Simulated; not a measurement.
Ba$_{4}$InSn$_{11}$

Input file:

```
crystal:
  lattice:
    - [7.176276613, 0.0106990194, 0.0]
    - [-3.5974039291, -6.2094883417, 0.0]
    - [0.0, 0.0, -10.9968698617]
  atoms:
    - { symbol: Ba, position: [0.6671954398, 0.3328045602, 0.3759547971] }
    - { symbol: Ba, position: [0.6671954398, 0.3328045602, 0.8740452029] }
    - { symbol: Ba, position: [0.3338467523, 0.6661532477, 0.125] }
    - { symbol: Ba, position: [0.3337875063, 0.6662124937, 0.625] }
    - { symbol: In, position: [0.854269377, 0.145730623, 0.125] }
    - { symbol: Sn, position: [0.860240636, 0.139759364, 0.625] }
    - { symbol: Sn, position: [0.1410974834, 0.2823064083, 0.3730579701] }
    - { symbol: Sn, position: [0.1410974834, 0.2823064083, 0.8769420299] }
    - { symbol: Sn, position: [0.2835005591, 0.1398874495, 0.125] }
    - { symbol: Sn, position: [0.2823912377, 0.1404552147, 0.625] }
    - { symbol: Sn, position: [0.140166783, 0.859833217, 0.373874176] }
    - { symbol: Sn, position: [0.140166783, 0.859833217, 0.876125824] }
    - { symbol: Sn, position: [0.8601125505, 0.7164994409, 0.125] }
    - { symbol: Sn, position: [0.8595447853, 0.7176087623, 0.625] }
    - { symbol: Sn, position: [0.7176935917, 0.8589025166, 0.3730579701] }
    - { symbol: Sn, position: [0.7176935917, 0.8589025166, 0.8769420299] }
basis:
  ecutwfc: 420
kpoints:
  mp_grid: { grid: [6, 6, 4] }
  band_path: { path: [[0.0, 0.0, 0.0], [0.05, 0.0, 0.0]], npoints: 1 }
hamiltonian:
  xc: pbesol
scf:
  occupations: { method: gaussian, width: 0.1 }
  n_extra_bands: 11
output:
  forces: true
  stress: true
  eigenvalues: true
  write_density: true
  write_potential: true
  elf: true
  volumetric_format: npy
```

Launched as:

```sh
dft run input.yaml --threads 4 --pin off --max-ram 10240MiB --backend cpu --events-out ev --progress --plain --runs-dir out
```

Below, planes, directions and counts refer to the conventional cell (a = 11.00 Å, b = 7.16 Å, c = 12.44 Å, α = 90.00°, β = 90.00°, γ = 90.00°).

Space group Amm2; a generated structure, not necessarily the stable one; computed without spin polarisation.

These are results of DFT PBEsol, scalar-relativistic, plane waves, PAW, not measurements.

**What will maps of the valence pseudo-density and electron localisation function show?**

Sn–Sn (3.03 Å): ρ at the midpoint is about 0.25 e/Å³; the ELF is about 0.50 at the midpoint.
In–Sn (3.10 Å): ρ at the midpoint is about 0.2 e/Å³; the ELF is about 0.40 at the midpoint (no shared electron pair shows on this line).
Sn–Sn (3.24 Å): the density is about 0.18 e/Å³ at the midpoint; the ELF is about 0.35 at the midpoint.
In–Sn (3.26 Å): the density is about 0.16 e/Å³ at the midpoint; the ELF is about 0.35 at the midpoint: no shared electron pair shows on this line.

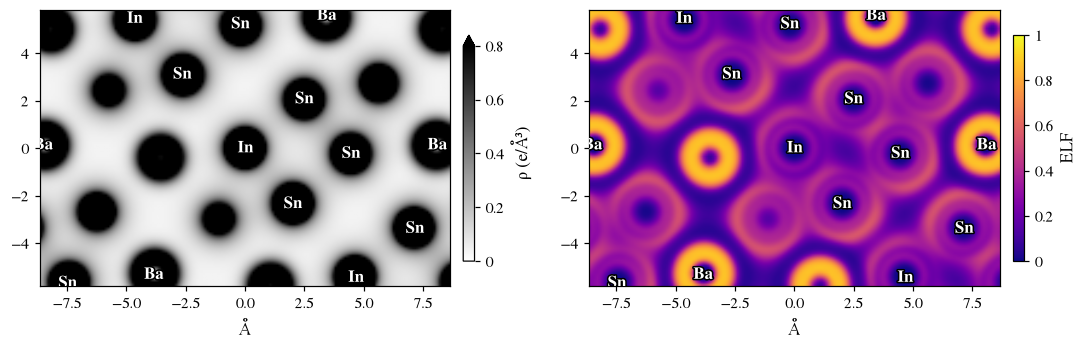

Computed valence pseudo-density and electron localisation function on the (111) plane of the conventional cell, in this order. Atoms just off the plane (Ba, 0.3 Å away and Sn, 0.4 Å away) can leave unmarked features too.

In a PAW calculation such maps are meaningful between the atoms, not at the nuclei.

Cost: a run of the calculation behind this (16 atoms in its input) took 43 s on 4 threads of Intel Xeon 6975P-C (Granite Rapids), with a peak memory of 2.6 GiB. The host was shared with other jobs. The program was a development build.
